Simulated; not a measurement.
System: Zn.

How it was computed, with an electronic-structure code: a formula put on the sites of a structure type, uncorrected energy per atom over the elements' standard states (H N O F Cl as gases), plane-wave PAW DFT, cell and atoms relaxed at 0 K and 0 GPa, spin start parallel or as listed, metals to 4 meV/atom. Level: PBEsol, no spin polarisation.

wave cutoff 420 eV.

The names give the starting types; a cell can relax into another structure.

What does the calculation give for the energy above the element's standard state of each starting structure type? The cases: black phosphorus type; beta-tungsten (A15); simple hexagonal; graphite type; iodine type.

The lowest is iodine type, at 0.025 eV/atom; the next, beta-tungsten (A15), is 0.010 eV/atom higher.

```json
{"starting structure type": "black phosphorus type", "energy above the element's standard state (eV/atom)": "0.095", "volume per atom (Å³)": "15.42", "final space group number": "69"}
{"starting structure type": "beta-tungsten (A15)", "energy above the element's standard state (eV/atom)": "0.035", "volume per atom (Å³)": "14.33", "final space group number": "223"}
{"starting structure type": "simple hexagonal", "energy above the element's standard state (eV/atom)": "0.146", "volume per atom (Å³)": "16.23", "final space group number": "191"}
{"starting structure type": "graphite type", "energy above the element's standard state (eV/atom)": "0.400", "volume per atom (Å³)": "18.51", "final space group number": "194"}
{"starting structure type": "iodine type", "energy above the element's standard state (eV/atom)": "0.025", "volume per atom (Å³)": "14.46", "final space group number": "139"}
```

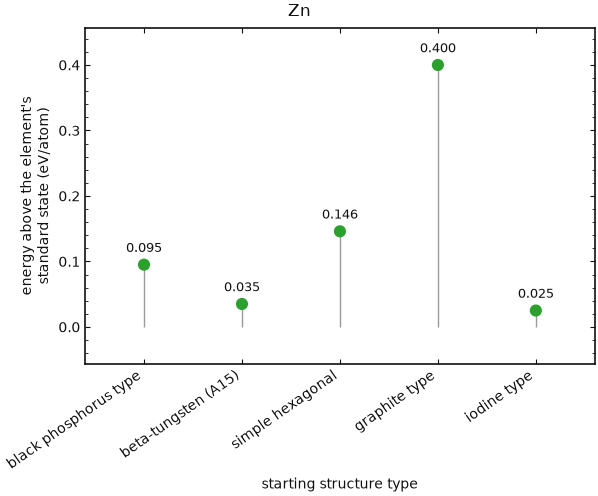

Time and hardware: 5 timed runs behind this (PBEsol cell relaxation) took 21 s to 9.4 min of wall time each (median 89 s), on one thread (processor not recorded). The program was a development build.
